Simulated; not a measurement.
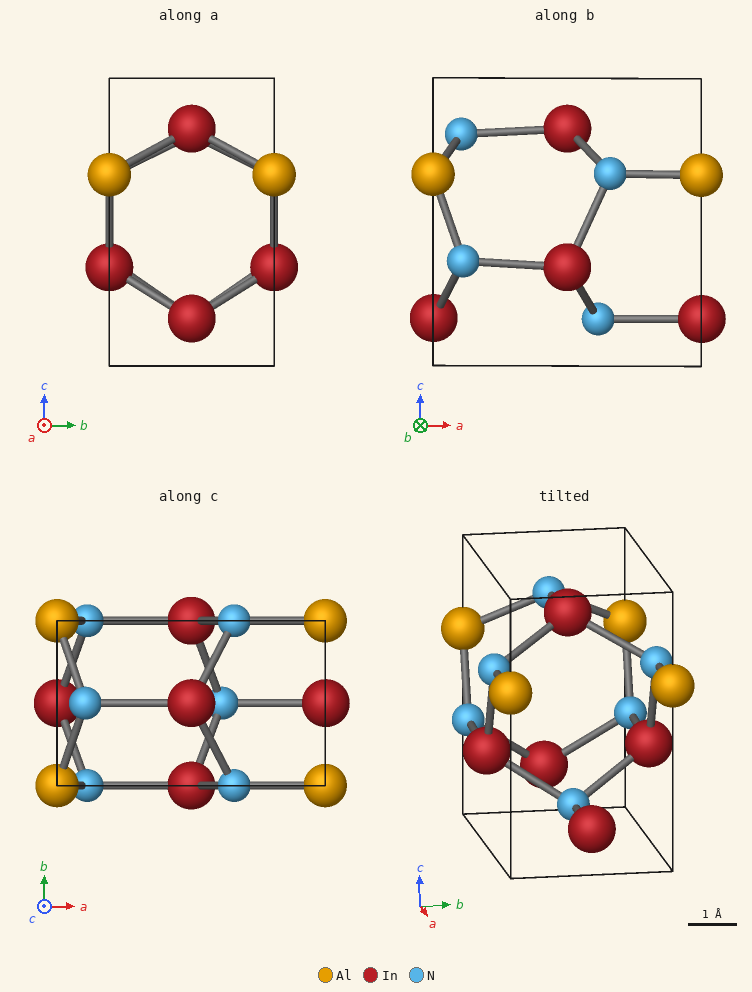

This ball-and-stick model is shown along the a axis, along the b axis, along the c axis and slightly off an axis. The lines enclose the conventional unit cell; boundary atoms appear with their images.

Lattice parameters: a = 5.608 Å, b = 3.448 Å, c = 6.019 Å, α = 90.00°, β = 90.22°, γ = 90.00°.

**Convert the drawing into a table of Wyckoff sites, with free fractional coordinates to two decimals.**

Space group Pm (No. 6).
| atom | site | x | y | z |
| --- | --- | --- | --- | --- |
| Al | 1a | 0.00 | 0.00 | 0.66 |
| In | 1b | 0.00 | 0.50 | 0.17 |
| In | 1b | 0.50 | 0.50 | 0.82 |
| In | 1a | 0.50 | 0.00 | 0.34 |
| N | 1a | 0.66 | 0.00 | 0.67 |
| N | 1b | 0.62 | 0.50 | 0.16 |
| N | 1b | 0.11 | 0.50 | 0.80 |
| N | 1a | 0.11 | 0.00 | 0.36 |

Origin of the cell: a structure type filled with these elements by a generator (whether the compound takes this form wasn't checked). The structure drawn was relaxed with DFT, PBE, plane waves, PAW.

Timing: a run of the PBE relaxation behind this (8 atoms in its input) took 24 s of wall time on 4 threads of Intel Xeon 6975P-C (Granite Rapids), with a peak memory of 0.6 GiB. The host was shared with other jobs. The program was a development build.
